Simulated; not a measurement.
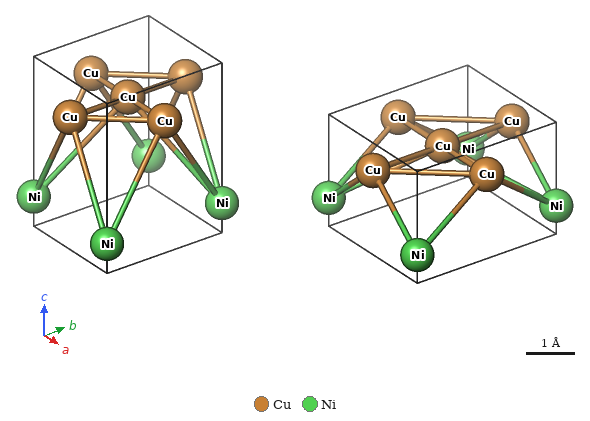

Two geometries of solid Cu$_{3}$Ni (a generated structure, set up in P6mm) (coarse preliminary run), drawn at one scale. One is the start of a relaxation, the other its converged end. A ball-and-stick model of the cell of the calculation, seen slightly off an axis.

These are results of DFT PBE, scalar-relativistic, plane waves, PAW, not measurements. Set-up: plane-wave cutoff 420 eV; k-point mesh 6 × 6 × 6; occupations gaussian; smearing width 0.1 eV; collinear spin; cell and atoms relaxed; force threshold 0.04 eV/Å; at most 70 steps.

Q: Which geometry has the lower energy?

A: The right one is the relaxed one. After 14 accepted moves (16 points after the start) the energy has fallen by 6.554 eV per cell of the calculation. Largest force component: 1.3 eV/Å at the start, 0.00035 eV/Å at the end. Pressure: 59.60 GPa at the start and 0.00 GPa at the end. The SCF was repeated twice at an unchanged geometry on a basis and grid sized afresh for the cell, which shifted the energy by 0.209 eV per cell of the calculation at most. The Ni atom moves most relative to the cell: 0.19 Å along +c. By element the largest moves are Ni 0.19 Å, Cu 0.06 Å. The drawn cell changes as follows: a = b 3.963 → 4.789 Å (+20.9 %), c 3.681 → 2.424 Å (−34.2 %); the volume changes by −3.8 %. Among the contacts that change: Cu–Cu 3.681 → 2.424 Å, Ni–Ni 3.681 → 2.424 Å, Cu–Cu 1.981 → 2.395 Å, Cu–Ni 2.983 → 2.684 Å. The space group (tolerance 0.01 Å) goes from P6mm (No. 183) to P6/mmm (No. 191). The program noted that the starting moments weren't kept. The run took 16 min on 1 thread of Intel(R) Xeon(R) Processor @ 2.50GHz (Skylake/Cascade Lake) (shared host), peak memory 0.47 GiB.
